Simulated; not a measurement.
## Geometry relaxation, with input and output: CoSi (part 1 of 3)

System: CoSi (4 atoms in the cell).
Method: DFT, PBE, PAW with the program's default frozen-core files, scalar-relativistic, no spin polarisation.

Its volume is 0.55 times that of the source entry. It belongs to a series of runs on one base structure; here: shape and atoms relaxed at 0.55 of the volume. Figures and captions count atoms from 1; the log counts them from 0 in places.

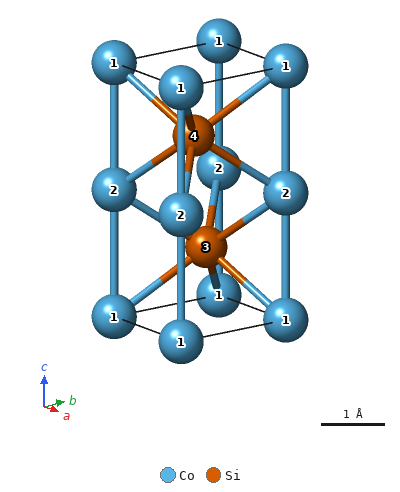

Figure 1. The starting structure (ball-and-stick view of the cell of the calculation, seen slightly off an axis; atoms are numbered from 1 in the order of the input).

**Input**
```yaml
crystal:
  lattice:
    - [2.769693707, 0.0, 0.0]
    - [-1.3848468535, 2.398625111, 0.0]
    - [0.0, 0.0, 4.1158427032]
  atoms:
    - { symbol: Co, position: [0.0, 0.0, 0.0] }
    - { symbol: Co, position: [0.0, 0.0, 0.5] }
    - { symbol: Si, position: [0.3333333333, 0.6666666667, 0.25] }
    - { symbol: Si, position: [0.6666666667, 0.3333333333, 0.75] }
kpoints:
  mp_grid: { grid: [12, 12, 7] }
scf:
  occupations: { method: fermi_dirac, width: 0.08 }
hamiltonian:
  xc: pbe
  pseudopotentials: { kind: paw }
output:
  forces: true
  stress: true
  write_density: true
  write_potential: true
  elf: true
  volumetric_format: npy
relax:
  f_tol: 0.005
  max_steps: 30
  cell: { stress_tol: 0.43, fix: [volume] }
```

Hardware: 1 thread of Intel Xeon (Sapphire Rapids), 64 GiB of memory available, shared host.

Launched with:
```bash
dft run input.yaml --threads 1 --pin off --max-ram 3072MiB --backend cpu --events-out ev --progress --plain --runs-dir out
```

**Log**
```
Engine: dft, x86_64-unknown-linux-gnu
Pseudopotentials: kind: paw
Pseudopotential: Co, paw, valence charge 17, recommended cutoff 420 eV (normal), Co.paw
Pseudopotential: Si, paw, valence charge 4, recommended cutoff 420 eV (normal), Si.paw
Functional definition: PBE
  parameter kappa = 0.804
  parameter beta = 0.06672455060314922
  exchange = pbe_x(kappa = kappa, mu = beta*pi^2/3)
  correlation = pbe_c(beta = beta)
Crystal: 4 atoms, lattice volume = 27.343 Å³
Basis set: ecut = 420 eV, 553 PW (Γ), exchange–correlation on 40×40×60 points (8 copies of the dense FFT grid, shifted against one another)
Bands: 26, of which v1, the nominal top of the filled ones, is band 21 counted from 1 (20 counted from 0)
Symmetry: 24 space group operations
Space group: P63/mmc (ITA 194), of the structure as read, at distance tolerance 3.0e-5 Å
k-points: 76 of 1008
Non-local potential: Co, projectors of the file, l = 0: 3, l = 1: 2, l = 2: 3, l = 3: 1
Non-local potential: Si, projectors of the file, l = 0: 2, l = 1: 2, l = 2: 2
PAW form: soft (Blöchl's): semilocal exchange-correlation on the pseudo side does not see the compensation charge
PAW one-centre angular grid: Co, 590 points (default); XC on 64 Gauss nodes
PAW one-centre angular grid: Si, 110 points (default); XC on 64 Gauss nodes
Initial density: superposition of atomic densities (neutral atoms: chi_scale 0, normalization atom), corrected by the library's trained network
Initial wavefunctions: pseudopotential atomic-orbital guess
Functional: x = pbe(κ = 0.804, μ = 0.2195149727645171), c = pbe(β = 0.06672455060314922)
SCF iter   1: F=—  HF=-11509.370435 eV  |F-HF|=—  |Δ(HF+E_count)|=         —  Δρ=5.79e-2  dr2=4.62e-1  ethr=1.77e-3  ⟨swp⟩=6.4  Hψ=9258  notcnv=0
preconditioner: auto → none  [metal: Δε(μ)=0.101 eV  Ē_g=11.327 eV  σ=0.080 eV  W_gap=0.31  n_scr=8 (ndim 8)  ℏωp=36.2 eV  f_vac=0.000  D(μ)=0.84/eV (n_scr^D=2)  sad-step TF]
SCF iter   2: F=—  HF=-11509.309618 eV  |F-HF|=—  |Δ(HF+E_count)|=   6.08e-2  Δρ=2.88e-2  dr2=1.30e-1  ethr=1.10e-3  ⟨swp⟩=2.1  Hψ=2911  notcnv=0  defer=30
SCF iter   3: F=—  HF=-11509.284958 eV  |F-HF|=—  |Δ(HF+E_count)|=   2.47e-2  Δρ=1.99e-3  dr2=5.69e-4  ethr=3.10e-4  ⟨swp⟩=2.3  Hψ=2971  notcnv=0  defer=31
SCF iter   4: F=—  HF=-11509.285406 eV  |F-HF|=—  |Δ(HF+E_count)|=   4.49e-4  Δρ=1.51e-3  dr2=2.51e-4  ethr=1.36e-6  ⟨swp⟩=2.2  Hψ=3603  notcnv=0  defer=31
SCF iter   5: F=—  HF=-11509.285426 eV  |F-HF|=—  |Δ(HF+E_count)|=   1.96e-5  Δρ=4.15e-4  dr2=2.06e-5  ethr=5.97e-7  ⟨swp⟩=2.6  Hψ=3310  notcnv=0  defer=31
SCF iter   6: F=—  HF=-11509.285408 eV  |F-HF|=—  |Δ(HF+E_count)|=   1.72e-5  Δρ=5.27e-5  dr2=2.59e-7  ethr=4.89e-8  ⟨swp⟩=2.4  Hψ=3384  notcnv=0  defer=31
SCF iter   7: F=-11509.285409 eV  HF=-11509.285409 eV  |F-HF|=1.29e-8  |Δ(HF+E_count)|=   1.19e-7  Δρ=1.11e-5  dr2=8.78e-9  ethr=2.38e-10  ⟨swp⟩=9.8  Hψ=13600  notcnv=0
SCF 1 converged in 7 iterations: F = -11509.285409 eV  dr2 = 8.78e-9
  greatest PAW one-centre occupation: 1.003 electrons in one spin orbital (limit 2), on the Co atom at site 1 (counted from 0), in its partial waves of l = 1
relax step   1: F+E_penalty+E_count = -11509.28540856 eV  Δ(F+E_penalty+E_count) = +0.000e0 eV  max|allowed force component| = 2.267e-16 eV/Å  Δτ_max = 0.0000 Å  P = +386.645 GPa  Ω = 27.343 Å³  fix = [volume]  reactions: volume +386.645 GPa  (7 SCF iters, dr2 threshold 1.00e-7 eV, accepted)
Basis set: ecut = 420 eV, 537 PW (Γ), exchange–correlation on 40×40×60 points (8 copies of the dense FFT grid, shifted against one another)
Initial density: handed on by an earlier stage of this run
Initial wavefunctions: those handed on with the density
iter 1 solved again at ethr=3.65e-5 eV; its pass at ethr=3.10e-3 eV (dr2=1.53e-2 eV) is discarded
SCF iter   1: F=—  HF=-11509.662502 eV  |F-HF|=—  |Δ(HF+E_count)|=         —  Δρ=1.11e-2  dr2=1.61e-2  ethr=3.65e-5  ⟨swp⟩=2.0  Hψ=11820  notcnv=0
preconditioner: auto → none  [metal: Δε(μ)=0.042 eV  Ē_g=11.264 eV  σ=0.080 eV  W_gap=0.13  n_scr=8 (ndim 8)  ℏωp=36.2 eV  f_vac=0.000  D(μ)=1.14/eV (n_scr^D=8)]
SCF iter   2: F=—  HF=-11509.655688 eV  |F-HF|=—  |Δ(HF+E_count)|=   6.81e-3  Δρ=4.06e-3  dr2=1.72e-3  ethr=3.65e-5  ⟨swp⟩=2.1  Hψ=2811  notcnv=0
SCF iter   3: F=—  HF=-11509.655086 eV  |F-HF|=—  |Δ(HF+E_count)|=   6.02e-4  Δρ=4.38e-4  dr2=1.15e-5  ethr=4.11e-6  ⟨swp⟩=2.3  Hψ=3262  notcnv=0
SCF iter   4: F=—  HF=-11509.655025 eV  |F-HF|=—  |Δ(HF+E_count)|=   6.10e-5  Δρ=1.52e-4  dr2=3.12e-6  ethr=2.73e-8  ⟨swp⟩=2.1  Hψ=3350  notcnv=0
iter 5 did not close the SCF: its close was put off for the readings that it lacked (scf_convergence_deferred on its scf_iter line)
SCF iter   5: F=-11509.655025 eV  HF=-11509.655025 eV  |F-HF|=3.33e-8  |Δ(HF+E_count)|=   5.39e-7  Δρ=1.63e-5  dr2=3.18e-8  ethr=7.44e-9  ⟨swp⟩=2.1  Hψ=2812  notcnv=0
SCF iter   6: F=-11509.655025 eV  HF=-11509.655025 eV  |F-HF|=4.73e-11  |Δ(HF+E_count)|=   7.28e-9  Δρ=1.37e-6  dr2=9.90e-11  ethr=7.56e-11  ⟨swp⟩=6.6  Hψ=12893  notcnv=0
SCF 2 converged in 6 iterations: F = -11509.655025 eV  dr2 = 9.90e-11
[... from here on the iterations of each SCF are left out, up to the last one ...]
relax step   2: F+E_penalty+E_count = -11509.65502481 eV  Δ(F+E_penalty+E_count) = -3.696e-1 eV  max|allowed force component| = 7.401e-17 eV/Å  Δτ_max = 0.0000 Å  P = +379.258 GPa  Ω = 27.343 Å³  energy of the carried Pulay correction = -2.114e-4 eV  fix = [volume]  reactions: volume +379.258 GPa  (6 SCF iters, dr2 threshold 4.00e-7 eV, accepted)
Basis set: ecut = 420 eV, 549 PW (Γ), exchange–correlation on 40×40×60 points (8 copies of the dense FFT grid, shifted against one another)
preconditioner: auto → Kerker (q_TF=auto, 2.931 Å⁻¹)  [metal: Δε(μ)=0.014 eV  Ē_g=11.213 eV  σ=0.080 eV  W_gap=0.04  n_scr=10 (ndim 8)  ℏωp=36.2 eV  f_vac=0.001  D(μ)=1.09/eV (n_scr^D=2)]
SCF 3 converged in 6 iterations: F = -11509.909936 eV  dr2 = 1.95e-7
relax step   3: F+E_penalty+E_count = -11509.90993645 eV  Δ(F+E_penalty+E_count) = -2.549e-1 eV  max|allowed force component| = 7.401e-17 eV/Å  Δτ_max = 0.0000 Å  P = +370.866 GPa  Ω = 27.343 Å³  energy of the carried Pulay correction = -5.140e-4 eV  fix = [volume]  reactions: volume +370.866 GPa  (6 SCF iters, dr2 threshold 4.00e-7 eV, accepted)
preconditioner: auto → Kerker (q_TF=auto, 2.931 Å⁻¹)  [metal: Δε(μ)=0.005 eV  Ē_g=11.162 eV  σ=0.080 eV  W_gap=0.02  n_scr=10 (ndim 8)  ℏωp=36.2 eV  f_vac=0.001  D(μ)=1.64/eV (n_scr^D=22)]
SCF 4 converged in 7 iterations: F = -11510.008155 eV  dr2 = 5.14e-9
relax step   4: F+E_penalty+E_count = -11510.00815520 eV  Δ(F+E_penalty+E_count) = -9.822e-2 eV  max|allowed force component| = 6.708e-17 eV/Å  Δτ_max = 0.0000 Å  P = +365.500 GPa  Ω = 27.343 Å³  energy of the carried Pulay correction = -7.235e-4 eV  fix = [volume]  reactions: volume +365.500 GPa  (7 SCF iters, dr2 threshold 4.00e-7 eV, accepted)
Basis set: ecut = 420 eV, 527 PW (Γ), exchange–correlation on 40×40×60 points (8 copies of the dense FFT grid, shifted against one another)
preconditioner: auto → Kerker (q_TF=auto, 2.931 Å⁻¹)  [metal: Δε(μ)=0.069 eV  Ē_g=11.096 eV  σ=0.080 eV  W_gap=0.21  n_scr=10 (ndim 8)  ℏωp=36.2 eV  f_vac=0.001  D(μ)=1.52/eV (n_scr^D=22)]
SCF 5 converged in 7 iterations: F = -11510.323379 eV  dr2 = 7.95e-8
relax step   5: F+E_penalty+E_count = -11510.32337926 eV  Δ(F+E_penalty+E_count) = -3.152e-1 eV  max|allowed force component| = 2.776e-17 eV/Å  Δτ_max = 0.0000 Å  P = +355.175 GPa  Ω = 27.343 Å³  energy of the carried Pulay correction = -1.035e-3 eV  fix = [volume]  reactions: volume +355.175 GPa  (7 SCF iters, dr2 threshold 4.00e-7 eV, accepted)
preconditioner: auto → Kerker (q_TF=auto, 2.931 Å⁻¹)  [metal: Δε(μ)=0.037 eV  Ē_g=11.028 eV  σ=0.080 eV  W_gap=0.11  n_scr=10 (ndim 8)  ℏωp=36.2 eV  f_vac=0.001  D(μ)=1.61/eV (n_scr^D=22)]
SCF 6 converged in 6 iterations: F = -11510.851351 eV  dr2 = 7.50e-8
relax step   6: F+E_penalty+E_count = -11510.85135052 eV  Δ(F+E_penalty+E_count) = -5.280e-1 eV  max|allowed force component| = 5.782e-17 eV/Å  Δτ_max = 0.0000 Å  P = +340.442 GPa  Ω = 27.343 Å³  energy of the carried Pulay correction = -1.356e-3 eV  fix = [volume]  reactions: volume +340.442 GPa  (6 SCF iters, dr2 threshold 4.00e-7 eV, accepted)
Basis set: ecut = 420 eV, 503 PW (Γ), exchange–correlation on 40×40×60 points (8 copies of the dense FFT grid, shifted against one another)
preconditioner: auto → none  [metal: Δε(μ)=0.019 eV  Ē_g=11.010 eV  σ=0.080 eV  W_gap=0.06  n_scr=4 (ndim 8)  ℏωp=36.2 eV  f_vac=0.001  D(μ)=1.74/eV (n_scr^D=22)]
SCF 7 converged in 6 iterations: F = -11511.439877 eV  dr2 = 2.72e-10
relax step   7: F+E_penalty+E_count = -11511.43987662 eV  Δ(F+E_penalty+E_count) = -5.885e-1 eV  max|allowed force component| = 7.401e-17 eV/Å  Δτ_max = 0.0000 Å  P = +320.250 GPa  Ω = 27.343 Å³  energy of the carried Pulay correction = -1.688e-3 eV  fix = [volume]  reactions: volume +320.250 GPa  (6 SCF iters, dr2 threshold 4.00e-7 eV, accepted)
Basis set: ecut = 420 eV, 493 PW (Γ), exchange–correlation on 40×40×60 points (8 copies of the dense FFT grid, shifted against one another)
preconditioner: auto → none  [metal: Δε(μ)=0.053 eV  Ē_g=10.944 eV  σ=0.080 eV  W_gap=0.16  n_scr=4 (ndim 8)  ℏωp=36.2 eV  f_vac=0.000  D(μ)=1.26/eV (n_scr^D=4)]
SCF 8 converged in 6 iterations: F = -11511.901276 eV  dr2 = 4.15e-10
relax step   8: F+E_penalty+E_count = -11511.90127632 eV  Δ(F+E_penalty+E_count) = -4.614e-1 eV  max|allowed force component| = 1.850e-17 eV/Å  Δτ_max = 0.0000 Å  P = +293.288 GPa  Ω = 27.343 Å³  energy of the carried Pulay correction = -2.032e-3 eV  fix = [volume]  reactions: volume +293.288 GPa  (6 SCF iters, dr2 threshold 4.00e-7 eV, accepted)
Basis set: ecut = 420 eV, 535 PW (Γ), exchange–correlation on 40×40×60 points (8 copies of the dense FFT grid, shifted against one another)
preconditioner: auto → none  [metal: Δε(μ)=0.039 eV  Ē_g=10.858 eV  σ=0.080 eV  W_gap=0.12  n_scr=4 (ndim 8)  ℏωp=36.2 eV  f_vac=0.000  D(μ)=1.19/eV (n_scr^D=4)]
SCF 9 converged in 6 iterations: F = -11511.951707 eV  dr2 = 6.05e-10
relax step   9: F+E_penalty+E_count = -11511.95170689 eV  Δ(F+E_penalty+E_count) = -5.043e-2 eV  max|allowed force component| = 7.864e-17 eV/Å  Δτ_max = 0.0000 Å  P = +258.964 GPa  Ω = 27.343 Å³  energy of the carried Pulay correction = -2.388e-3 eV  fix = [volume]  reactions: volume +258.964 GPa  (6 SCF iters, dr2 threshold 4.00e-7 eV, accepted)
Basis set: ecut = 420 eV, 511 PW (Γ), exchange–correlation on 40×40×60 points (8 copies of the dense FFT grid, shifted against one another)
preconditioner: auto → none  [metal: Δε(μ)=0.015 eV  Ē_g=10.920 eV  σ=0.080 eV  W_gap=0.05  n_scr=4 (ndim 8)  ℏωp=36.2 eV  f_vac=0.000  D(μ)=1.08/eV (n_scr^D=4)]
SCF 10 converged in 6 iterations: F = -11512.001496 eV  dr2 = 1.52e-9
relax step  10: F+E_penalty+E_count = -11512.00149600 eV  Δ(F+E_penalty+E_count) = -4.979e-2 eV  max|allowed force component| = 3.585e-17 eV/Å  Δτ_max = 0.0000 Å  P = +272.965 GPa  Ω = 27.343 Å³  energy of the carried Pulay correction = -2.251e-3 eV  fix = [volume]  reactions: volume +272.965 GPa  (6 SCF iters, dr2 threshold 4.00e-7 eV, accepted)
preconditioner: auto → none  [metal: Δε(μ)=0.009 eV  Ē_g=10.915 eV  σ=0.080 eV  W_gap=0.03  n_scr=4 (ndim 8)  ℏωp=36.2 eV  f_vac=0.000  D(μ)=1.08/eV (n_scr^D=4)]
SCF 11 converged in 6 iterations: F = -11512.001546 eV  dr2 = 6.17e-14
relax step  11: F+E_penalty+E_count = -11512.00154572 eV  Δ(F+E_penalty+E_count) = -4.972e-5 eV  max|allowed force component| = 8.211e-17 eV/Å  Δτ_max = 0.0000 Å  P = +273.413 GPa  Ω = 27.343 Å³  energy of the carried Pulay correction = -2.246e-3 eV  fix = [volume]  reactions: volume +273.413 GPa  (6 SCF iters, dr2 threshold 4.00e-7 eV, accepted)
Basis set: ecut = 420 eV, 511 PW (Γ), exchange–correlation on 32×32×80 points (8 copies of the dense FFT grid, shifted against one another)
Initial wavefunctions: pseudopotential atomic-orbital guess (no wavefunctions were taken with the density)
preconditioner: auto → none  [metal: Δε(μ)=0.017 eV  Ē_g=10.934 eV  σ=0.080 eV  W_gap=0.05  n_scr=4 (ndim 8)  ℏωp=36.2 eV  f_vac=0.001  D(μ)=1.09/eV (n_scr^D=4)]
SCF 12 converged in 6 iterations: F = -11513.393691 eV  dr2 = 1.81e-9
relax step  12: F+E_penalty+E_count = -11513.39369122 eV  Δ(F+E_penalty+E_count) = -1.392e0 eV  max|allowed force component| = 7.401e-17 eV/Å  Δτ_max = 0.0000 Å  P = +322.474 GPa  Ω = 27.343 Å³  fix = [volume]  reactions: volume +322.474 GPa  stress off target by 8.25e1 GPa on what of the cell is left free  SCF on the basis re-selected at this cell (its energy is not comparable with the rows above)  (6 SCF iters)
basis re-selected at this cell: Δ(F+E_penalty+E_count) = -1.392e0 eV, ΔP = +49.061 GPa vs the last step (what re-selecting the basis moved, of the pressure what is left beyond the Pulay correction that the steps carried, after the strain that the cell walked since its last selection, with what the two solves' SCF thresholds leave and, on support functions, any second-order correction that the steps lacked; it is no measure of the basis error at this ecutwfc). The dense FFT grid was sized anew with the basis: this SCF ran on 16×16×40 points, the steps before it on 20×20×30, so part of this shift can come from that change (see relax.cell in the input reference). This SCF's stress stands 8.25e1 GPa from its target on what of the cell is left free (relax.cell.stress_tol is 4.30e-1 GPa) and its largest allowed force component is 7.40e-17 eV/Å (relax.f_tol is 5.00e-3 eV/Å): not within both, so this SCF does not close the relaxation
Basis set: ecut = 420 eV, 535 PW (Γ), exchange–correlation on 32×32×80 points (8 copies of the dense FFT grid, shifted against one another)
preconditioner: auto → none  [metal: Δε(μ)=0.095 eV  Ē_g=10.823 eV  σ=0.080 eV  W_gap=0.29  n_scr=4 (ndim 8)  ℏωp=36.2 eV  f_vac=0.001  D(μ)=1.39/eV (n_scr^D=4)]
SCF 13 converged in 6 iterations: F = -11514.165549 eV  dr2 = 1.07e-9
relax step  13: F+E_penalty+E_count = -11514.16554929 eV  Δ(F+E_penalty+E_count) = -7.719e-1 eV  max|allowed force component| = 3.527e-17 eV/Å  Δτ_max = 0.0000 Å  P = +311.863 GPa  Ω = 27.343 Å³  energy of the carried Pulay correction = -1.234e-4 eV  fix = [volume]  reactions: volume +311.863 GPa  (6 SCF iters, dr2 threshold 4.00e-7 eV, accepted)
Basis set: ecut = 420 eV, 549 PW (Γ), exchange–correlation on 32×32×80 points (8 copies of the dense FFT grid, shifted against one another)
preconditioner: auto → none  [metal: Δε(μ)=0.034 eV  Ē_g=10.677 eV  σ=0.080 eV  W_gap=0.11  n_scr=4 (ndim 8)  ℏωp=36.2 eV  f_vac=0.001  D(μ)=1.76/eV (n_scr^D=24)]
SCF 14 converged in 6 iterations: F = -11514.667066 eV  dr2 = 1.69e-9
```

Time and hardware: the run behind this (4 atoms in its input) took 59 s on one thread of Intel Xeon Platinum 8488C (Sapphire Rapids). The machine was shared, so the time is rough. The program was a development build.
